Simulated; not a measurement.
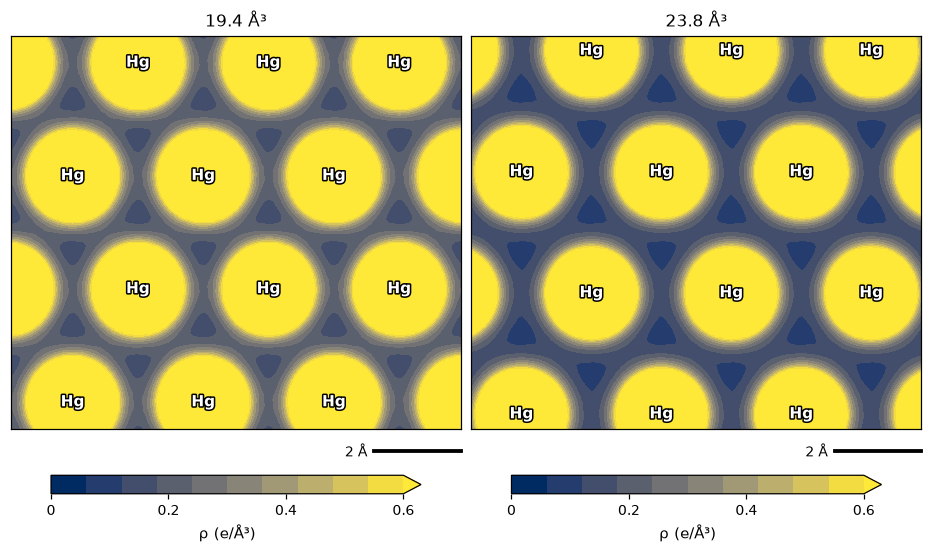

Hg. The valence pseudo-density of cells scaled evenly to different volumes (given per atom above each panel), on the (001) plane of each (indices in the axes of the cell below), at one length scale and on one colour scale.

A generated structure, not necessarily the stable one.

Theory: DFT, LDA (PW92), plane waves (420 eV) with PAW, scalar-relativistic.

Core electrons are frozen (PAW), and the valence fields are smoothed inside the atomic spheres.

The largest cell:

```
Hg
1.0
     0.00000    2.28271    2.28271
     2.28271    0.00000    2.28271
     2.28271    2.28271    0.00000
Hg
1
Cartesian
  0.0000 0.0000 0.0000
```

| volume (Å³/atom) | Hg–Hg contact in the plane (Å) | ρ at its midpoint (e/Å³) | pressure (GPa) | 
| --- | --- | --- | --- |
| 19.38 | 3.015 | 0.229 | 10.3 | 
| 20.26 | 3.060 | ? | ? | 
| 23.79 | 3.228 | 0.154 | −2.9 | 

### What values belong in the row with question marks?

Over the known rows ln ρ falls by 1.86 per Å of Hg–Hg distance (the line through the two), which gives 0.211 e/Å³ at 3.060 Å; the calculation gives 0.211 e/Å³. For the pressure, a straight line in volume between the neighbouring rows gives 7.7 GPa; the calculation gives 5.6, lower because pressure rises ever faster on compression.

Cost: 3 timed runs behind this needed 1.2 to 1.3 s of wall time each, on 2 threads of Arm Neoverse V1. Launch command: `dft run input.yaml --threads 2 --pin off --max-ram 5120MiB --backend cpu --events-out ev --progress --plain --runs-dir out`. The hosts were shared, so the times are rough. The program was a development build.
